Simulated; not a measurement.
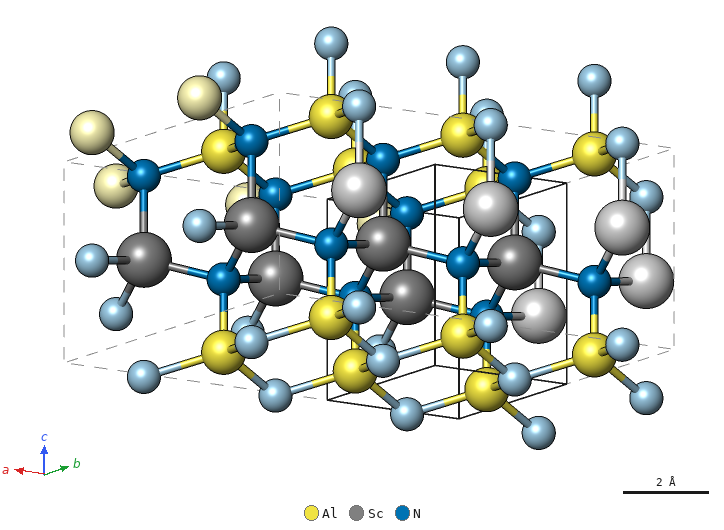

Drawn in the ball-and-stick manner and seen from a general direction. The structure is repeated 3×2×1 times; solid lines mark one conventional unit cell. Periodic images bonded to atoms of the box are shown as well, in fainter colours.

ScAlN$_{2}$, space group P3m1 (No. 156), a = 3.32 Å, b = 3.32 Å, c = 5.17 Å, α = 90.00°, β = 90.00°, γ = 120.00°.

Setup: DFT, PBE, plane waves, PAW; 420 eV cutoff, a 12×12×6 mesh of k-points, Fermi-Dirac smearing of 0.02 eV, no spin polarisation.

How large a gap does the method give, if there is one?

An insulator at this level, with a gap of 3.21 eV, direct.

Which way would the volume go on relaxing?

The computed pressure is 2.7 GPa (compressed: it would expand).

The initial geometry was a structure type filled with these elements by a generator (whether the compound takes this form wasn't checked). Earlier steps of the study, as a rule a relaxation of our own, may have changed the cell and positions, so they can lie some per cent off the listed ones. It went into a calculation with the program.

The PBE band structure behind this (4 atoms in its input) took 5.2 s on 2 threads of Arm Neoverse V2, with a peak memory of 0.39 GiB. The command was `dft run input.yaml --threads 2 --pin off --max-ram 2211MiB --backend cpu --events-out ev --progress --plain --runs-dir out`. The host was shared, so the time is rough. The program was a development build.
